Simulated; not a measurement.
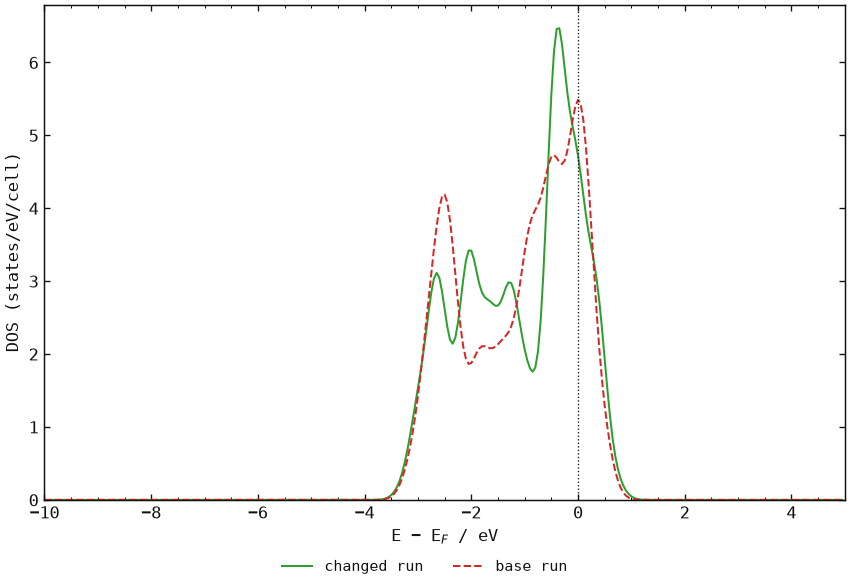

Densities of states of two runs on Br, space group P6_3/mmc, 2 atoms in the cell, each from its own Fermi level, built from the levels of each run's k mesh with Gaussians 0.4 eV wide, which blur the band edges.

Input of the base run:

```
crystal:
  lattice:
    - [1.81731, 3.147667, 0.0]
    - [-1.81731, 3.147667, 0.0]
    - [0.0, 0.0, 5.695763]
  atoms:
    - { symbol: Br, position: [0.33333, 0.33334, 0.25] }
    - { symbol: Br, position: [0.66666, 0.66667, 0.75] }
  symmetry: { tolerance: 0.0003 }
kpoints:
  mp_grid: { grid: [6, 6, 3], shift: [0, 0, 0] }
magnetization:
  spin_polarized: false
scf:
  occupations: { method: methfessel_paxton, width: 0.0124 }
hamiltonian:
  pseudopotentials: { kind: paw }
  xc: r2scan
basis:
  ecutwfc: 500
output:
  forces: true
  stress: true
  eigenvalues: true
```

Launched with:
```bash
dft run input.yaml --threads 1 --pin off --max-ram 2560MiB --backend cpu --events-out ev --progress --plain --runs-dir out
```

The second run changes kpoints.mp_grid.grid from [6, 6, 3] to [4, 4, 2] and scf.initial_density.chi_scale from the default to 0.3.

What do the changes do to the electronic structure?

Answer. Both runs have no gap on their mesh. The coarser mesh has fewer levels, so its curve breaks up into taller, sparser peaks. The free energy falls by 16.9 meV an atom. The changed setting is too loose to trust, so the base run is the one to use.

On the base run: The structure was built from a prototype or by substitution, so it need not be a known phase.

Run times: of two timed runs behind this (inputs of 2 atoms), the shorter needed 2 s of wall time and the longer 2.4 s, on one thread of Arm Neoverse V1. The hosts were shared, and the program was a development build.
